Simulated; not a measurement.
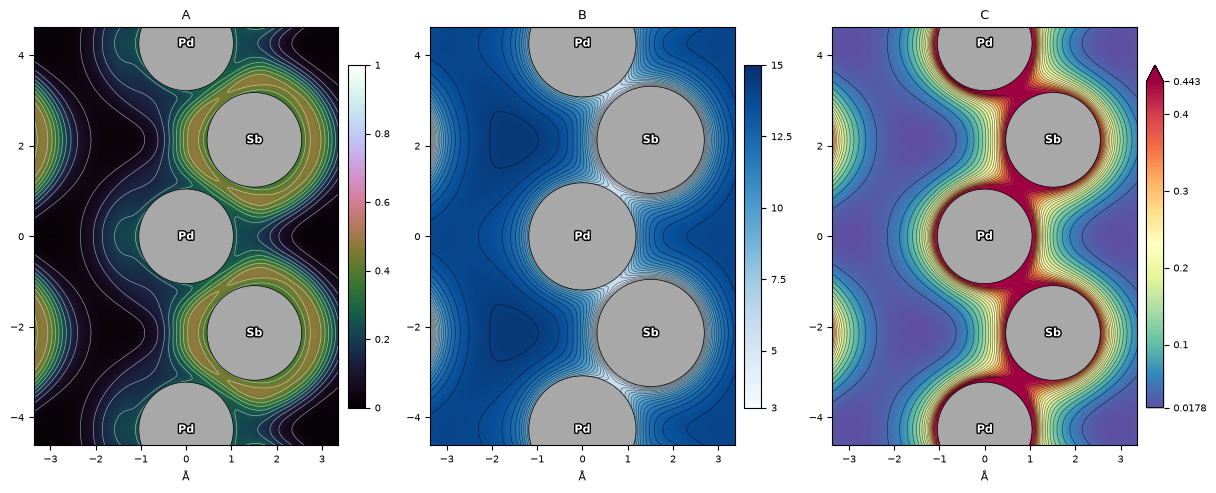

SbPd: 3 fields on the (101) plane of the conventional cell, with unlabelled colour scales. Grey discs cover the atomic cores.

Space group F-43m; started from the zincblende prototype, which need not be the ambient phase; changed on purpose from its base cell (volume × 1.040); computed pressure about −3 GPa in this cell; computed without spin polarisation.

The calculation used DFT r2SCAN, scalar-relativistic, plane waves, PAW.

**Match the panels to the quantities (electron localisation function, electrostatic potential energy of an electron and valence pseudo-density).**

Panel A: electron localisation function. Panel B: electrostatic potential energy of an electron (low next to the atoms, rising into the space between them). Panel C: valence pseudo-density. From the grid: Sb–Pd (2.61 Å): ρ is about 0.45 e/Å³ halfway; the ELF is about 0.40 at the midpoint: no shared electron pair shows on this line.

Cost: the r2SCAN single point behind this (2 atoms in its input) took 7.3 s (wall time) on 2 threads of Arm Neoverse V2, with a peak memory of 0.5 GiB. The host was shared with other jobs. The program was a development build.
